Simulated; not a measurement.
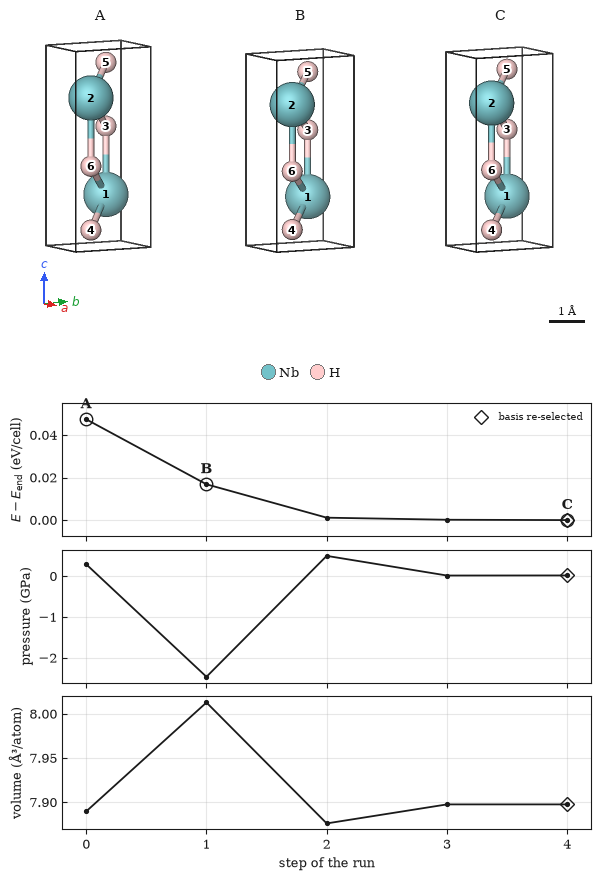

Frames of a relaxation of crystalline NbH$_{2}$ (built on the 2H molybdenite_194 type) (coarse preliminary run), marked on the history of the run. The picture is a ball-and-stick view of the cell of the calculation, seen from a free direction.

Case: 2H molybdenite type (P6_3/mmc, No. 194).

All numbers below come from DFT r2SCAN, scalar-relativistic, plane waves, PAW.

Input file:
```yaml
crystal:
  lattice:
    - [3.0866051789, 0.0, 0.0]
    - [-1.5433025895, 2.6730784964, 0.0]
    - [0.0, 0.0, 5.737473207]
  atoms:
    - { symbol: Nb, position: [0.3333333333, 0.6666666667, 0.25] }
    - { symbol: Nb, position: [0.6666666667, 0.3333333333, 0.75] }
    - { symbol: H, position: [0.3333333333, 0.6666666667, 0.5909097734] }
    - { symbol: H, position: [0.6666666667, 0.3333333333, 0.0909097734] }
    - { symbol: H, position: [0.3333333333, 0.6666666667, 0.9090902266] }
    - { symbol: H, position: [0.6666666667, 0.3333333333, 0.4090902266] }
basis:
  ecutwfc: 500
kpoints:
  mp_grid: { grid: [6, 6, 4] }
hamiltonian:
  xc: r2scan
scf:
  occupations: { method: gaussian, width: 0.1 }
  lower_state_search: "off"
output:
  forces: true
  stress: true
  eigenvalues: true
relax:
  adjacent_minimum: "off"
  f_tol: 0.04
  max_steps: 70
  cell: { stress_tol: 0.4 }
```

Launched with:
```bash
dft run input.yaml --threads 1 --pin off --max-ram 2560MiB --backend cpu --events-out ev --progress --plain --runs-dir out
```

### Describe the path.

The largest moves relative to the cell, 0.021 Å, are those of H3, H4, H5 and H6. H4 goes along +c. Nb stays in place. Cell: a = b 3.087 → 3.142 Å (+1.8 %), c 5.737 → 5.544 Å (−3.4 %). Volume +0.1 %. Near-neighbour distances that change, for instance: Nb1–Nb1 3.087 → 3.142 Å, Nb1–H3 1.956 → 1.911 Å, Nb1–H4 2.002 → 2.008 Å. Among the angles between lasting bonds that change: Nb2–H3–Nb2 100.9° → 103.0°. The space group stays P6_3/mmc (No. 194). Over 3 accepted moves (4 points after the start) the energy falls by 47.4 meV per cell of the calculation. Largest force component: 0.085 eV/Å at the start, 0.002 eV/Å at the end. Pressure: 0.29 GPa at the start and 0.02 GPa at the end. At 1 point the geometry stayed and the basis and grid were re-selected for the new cell (energy shift of 0.2 meV per cell of the calculation at most each time). Energy changes below include the shifts from bases selected anew. From step 0 to 1: H atoms move most (0.04 Å), volume +1.6 %, energy −30.6 meV per cell of the calculation. From step 1 to 4: H atoms move most (0.02 Å), volume −1.4 %, energy −16.8 meV per cell of the calculation.

```csv
step,"E − E(0), meV/atom","largest force component, eV/Å","pressure, GPa","volume, Å³/atom",note
0,0.00,0.0852,0.29,7.890,
1,-5.10,0.0609,-2.46,8.013,
2,-7.71,0.0192,0.50,7.876,
3,-7.87,0.0018,0.02,7.898,
4,-7.90,0.0020,0.02,7.898,"same geometry, new basis"
```

Cost: the r2SCAN cell relaxation behind this (6 atoms in its input) took 19 s (wall time) on one thread of Arm Neoverse V1, with a peak memory of 0.42 GiB. The host was shared with other jobs. The program was a development build.
